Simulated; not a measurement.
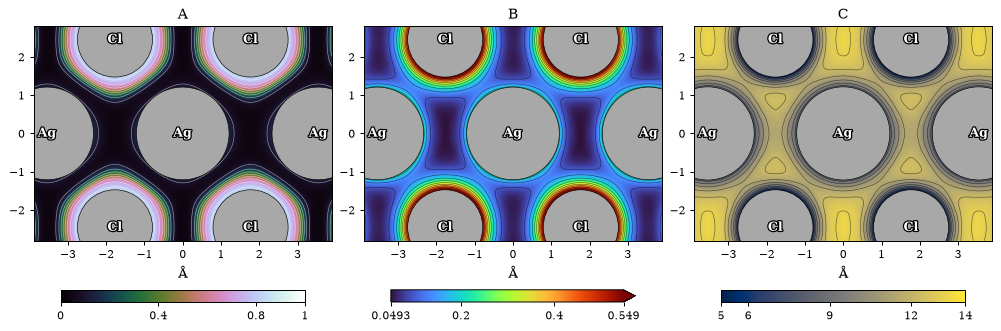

AgCl: 3 fields on the (101̄) plane of the conventional cell, with unlabelled colour scales. Grey discs cover the atomic cores.

Space group P4/mmm; started from the CsCl prototype, which need not be the ambient phase; changed on purpose from its base cell (biaxial xy strain +4.4%); computed pressure about −4 GPa in this cell.

Level of theory: DFT, r2SCAN, plane waves, PAW.

Input file:

```
crystal:
  lattice:
    - [3.5439752393, 0.0, 0.0]
    - [0.0, 3.5439752393, 0.0]
    - [0.0, 0.0, 3.3955880419]
  atoms:
    - { symbol: Ag, position: [0.0, 0.0, 0.0] }
    - { symbol: Cl, position: [0.5, 0.5, 0.5] }
kpoints:
  mp_grid: { grid: [8, 8, 8] }
  band_path:
    path: [[0.0, 0.0, 0.0], [0.0, 0.5, 0.0], [0.5, 0.5, 0.0], [0.5, 0.5, 0.5]]
    npoints: 1
hamiltonian:
  xc: r2scan
scf:
  occupations: { method: fixed }
  n_extra_bands: 4
output:
  forces: true
  stress: true
  eigenvalues: true
  write_density: true
  write_potential: true
  elf: true
  volumetric_format: npy
```

Command:

```sh
dft run input.yaml --threads 4 --pin off --max-ram 3686MiB --backend cpu --events-out ev --progress --plain --runs-dir out
```

Below, planes, directions and counts refer to the conventional cell (a = 3.54 Å, b = 3.54 Å, c = 3.40 Å, α = 90.00°, β = 90.00°, γ = 90.00°).

### The panels show electron localisation function, electrostatic potential energy of an electron and valence pseudo-density in some order. Assign them.

Panel A: electron localisation function. Panel B: valence pseudo-density. Panel C: electrostatic potential energy of an electron (low next to the atoms, rising into the space between them). From the grid: Ag–Cl (3.03 Å): ρ at the midpoint is about 0.14 e/Å³; the ELF peaks at about 0.85 in the valence shell of Cl, 0.8 Å from its nucleus, and drops to about 0.05 between the two atoms: no localised pair shows between them.

The r2SCAN single point behind this (2 atoms in its input) took 2.5 s on 4 threads (processor not recorded). The program was a development build.
